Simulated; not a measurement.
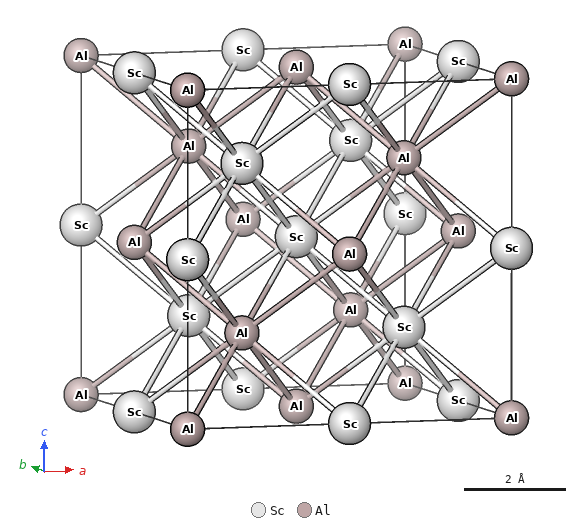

This ball-and-stick model is shown slightly off an axis. The outline marks the conventional unit cell. Cell: a = 6.79 Å, b = 6.79 Å, c = 6.79 Å, α = 90.00°, β = 90.00°, γ = 90.00°.

The initial geometry was a random cell made by a generator, so it need not be a real form of the compound. Earlier steps of the study may have refined or changed the cell and positions. It was run through an electronic-structure code as a DFT input.

Question: Summary of the structure:

Answer: The stoichiometry is ScAl. Space group Fd-3m (No. 227), lattice face-centred cubic. The cell has 16 atoms, namely 8 Sc, 8 Al. By contacts within bonding range, the coordination numbers are Sc 8 and Al 8.

Results below were computed with DFT PBE, scalar-relativistic, plane waves, PAW; the settings were a kinetic-energy cutoff of 420 eV, k-points about 0.13 Å⁻¹ apart, Gaussian smearing of 0.1 eV, no spin polarisation.

Question: Is it conducting or gapped at this level?

Answer: No gap: in this calculation bands cross the Fermi level.

Question: State the Bader charges by element.

Answer: Sc +0.89 e; Al -0.89 e.

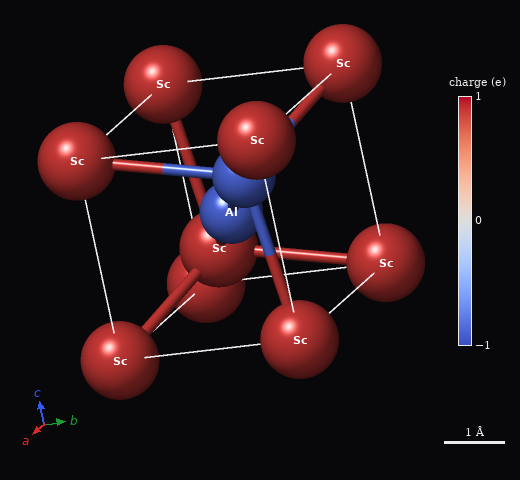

The atoms coloured by those charges. The run's cell of 4 atoms is drawn, so axes and origin can differ from the first picture.

Question: Can this geometry be taken as optimised?

Answer: Yes. All forces vanish to within 0.01 eV/Å. The pressure is 0.0 GPa, close to zero.

The PBE single point behind this (4 atoms in its input) needed 32 s of wall time on one thread of Arm Neoverse V2, with a peak memory of 0.42 GiB. The command was `dft run input.yaml --threads 1 --pin off --max-ram 2560MiB --backend cpu --events-out ev --progress --plain --runs-dir out`. The host was shared with other jobs. The program was a development build.
